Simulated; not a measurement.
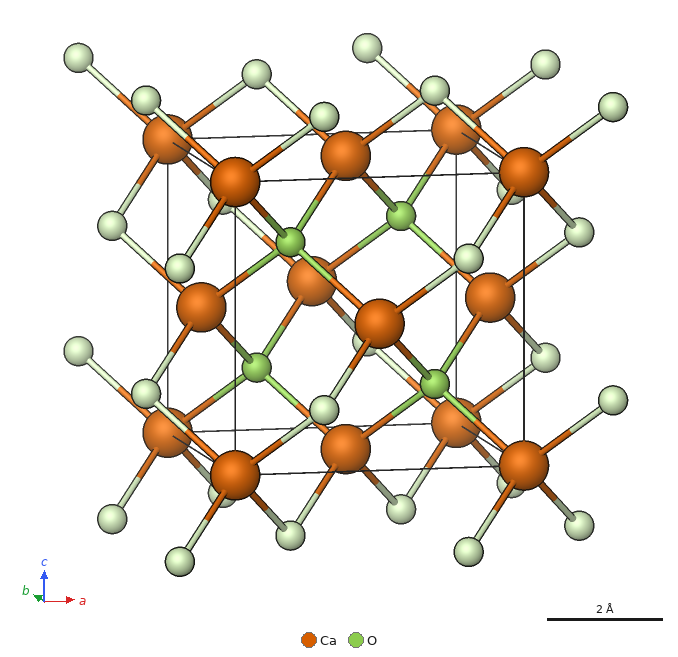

Drawn in the ball-and-stick manner and seen slightly off an axis. Atoms at the boundary of the drawn cell (a repeat of the simulation cell) (the box) are drawn once for each face, edge or corner they touch. Atoms just outside the outline that bond to atoms inside are added, in fainter colours.

CaO, a = 5.174 Å, b = 5.213 Å, c = 5.174 Å, α = 90.00°, β = 90.00°, γ = 90.00°. Strictly the space group is I-4m2 (No. 119, within 0.01 Å). It is a distorted form of a face-centred cubic structure, space group F-43m (No. 216) within 0.25 Å: zinc blende (sphalerite type). The structure was taken from a structure type filled with these elements by a generator (whether the compound takes this form wasn't checked). The cell was then strained or its atoms displaced on purpose. It went into a calculation with the program.

This one geometry was computed with an electronic-structure code (DFT, plane waves, PAW) at three levels of theory: PBE, r2SCAN and HSE06. It was relaxed with r2SCAN and then strained.

### How does the band gap change with the level of theory?

PBE: a gap of 3.38 eV, indirect; r2SCAN: a gap of 3.81 eV, indirect; HSE06: a gap of 4.78 eV, indirect.

### Collect the results in a table.

| level | cutoff (eV) | k-mesh of the run's cell | gap (eV) | pressure (GPa) |
| --- | --- | --- | --- | --- |
| PBE | 420 | 8×8×8 | 3.38 | 2.6 |
| r2SCAN | 500 | 8×8×8 | 3.81 | 1.2 |
| HSE06 | 420 | 6×6×6 | 4.78 | 1.3 |

Gaps are taken on the k-mesh, the band path or extra points of each run.

Wall time of the runs with 2 atoms in the input: PBE single point, 1.2 s; r2SCAN single point, 2.5 s; HSE06 single point, 17 s. They ran on 4 threads (processor not recorded). Each time covers all that its run computed. The program was a development build.
